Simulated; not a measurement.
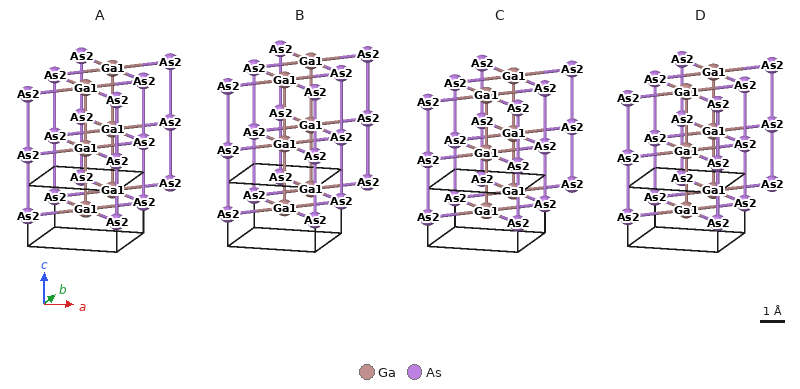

4 geometries from one relaxation of crystalline GaAs (a generated structure, set up in P4/mmm), in shuffled order. The picture is a ball-and-stick view of the cell of the calculation, repeated 1 × 2 × 3 with one cell outlined, seen slightly off an axis.

The run lets cell and atoms move.

Theory: Kohn-Sham DFT of a periodic cell, HSE06, built-in PAW. Set-up: plane-wave cutoff 420 eV; k-point mesh 4 × 4 × 5; occupations fermi-dirac; smearing width 0.05 eV; no spin polarisation; cell and atoms relaxed; force threshold 0.01 eV/Å; at most 40 steps.

> Put them in the order of the run, from the start to the converged end.

B, A, C, D. They are steps 0, 1, 2, 7, at +0.193 eV per cell of the calculation, +35.1 meV per cell of the calculation, +24.4 meV per cell of the calculation relative to the last. No atom moves by more than 0.005 Å relative to the cell. The volume changes by −1.6 %, with a = b 3.810 → 3.928 Å (+3.1 %), c 2.739 → 2.536 Å (−7.4 %). Some distances before and after: As2–As2 2.739 → 2.536 Å, Ga1–Ga1 2.739 → 2.536 Å, Ga1–As2 2.694 → 2.778 Å. The space group stays P4/mmm (No. 123). The energy falls by 0.193 eV per cell of the calculation in 6 accepted moves (7 points after the start). All forces vanish by symmetry, so only the cell relaxes. Pressure: −0.61 GPa at the start and −0.01 GPa at the end. The SCF was repeated once at an unchanged geometry on a basis and grid sized afresh for the cell, which shifted the energy by 0.3 meV per cell of the calculation at most.

Limits of the set-up: the k-point mesh may be coarse for a cell with partly filled bands.

Cost: the HSE06 cell relaxation behind this (2 atoms in its input) needed 78 s of wall time on one NVIDIA H100 GPU, with 2 threads of AMD EPYC 7R13 (Zen 3). The host was shared with other jobs. The program was a development build.
